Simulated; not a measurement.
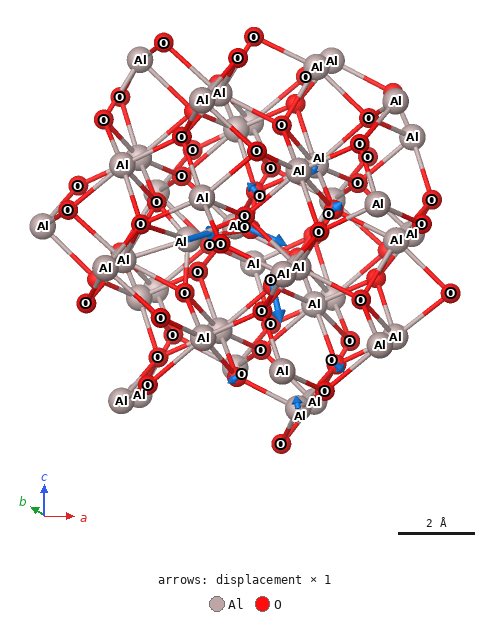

This is a relaxation of a defect cell of composition Al₄₈O₇₃ (cell charge −2). The starting structure is drawn; blue arrows show the displacements, at their true length.

The picture is a ball-and-stick view of the atoms within 5.8 Å of the atom that moves most (axes of the cell of the calculation (origin shifted)), seen slightly off an axis.

Method: DFT, PBEsol, PAW, plane waves. Set-up: plane-wave cutoff 420 eV; k-point mesh 1 × 1 × 1; mesh shifted by (0.25, 0.25, 0.25); no spin polarisation; atoms relaxed in a fixed cell; force threshold 0.03 eV/Å; at most 80 steps.

### What did the optimiser do to the structure, and how much energy did it gain?

The energy falls by 26.413 eV per cell of the calculation in 12 geometry steps. The largest force component goes from 27 to 0.0039 eV/Å. The largest moves, 1.10 Å, are those of Al and O atoms. Largest moves by element: O 1.10 Å, Al 1.09 Å. The cell stays as it was. Among the contacts that change: Al–O 3.407 → 1.971 Å, O–O 1.155 → 2.192 Å, Al–Al 1.821 → 2.825 Å, Al–O 2.294 → 3.266 Å. New near contacts form, among them: Al–O (2.42 → 1.95 Å), Al–O (2.43 → 1.97 Å), Al–O (2.70 → 1.91 Å), Al–O (2.76 → 1.87 Å). Near contacts open, among them: Al–O (2.29 → 3.27 Å), O–O (1.16 → 2.19 Å). Bond angles that change, for instance: O–Al–O 99.2° → 167.1°, O–Al–O 135.0° → 85.9°, O–Al–O 165.5° → 127.8°.

Limits of the set-up: the cell is charged, on a uniform background, and energies carry no finite-size correction.

Run time: the PBEsol relaxation behind this (121 atoms in its input) needed 13 s of wall time on one NVIDIA GB200 GPU, with 8 threads of Arm Neoverse V2. Launch command: `dft run in.yaml --threads 8 --pin off --max-ram 118750MiB --runs-dir r --events-out ev --progress --plain --backend cuda --devices 0, --max-vram 170GiB`. The host was shared, and the program was a development build.
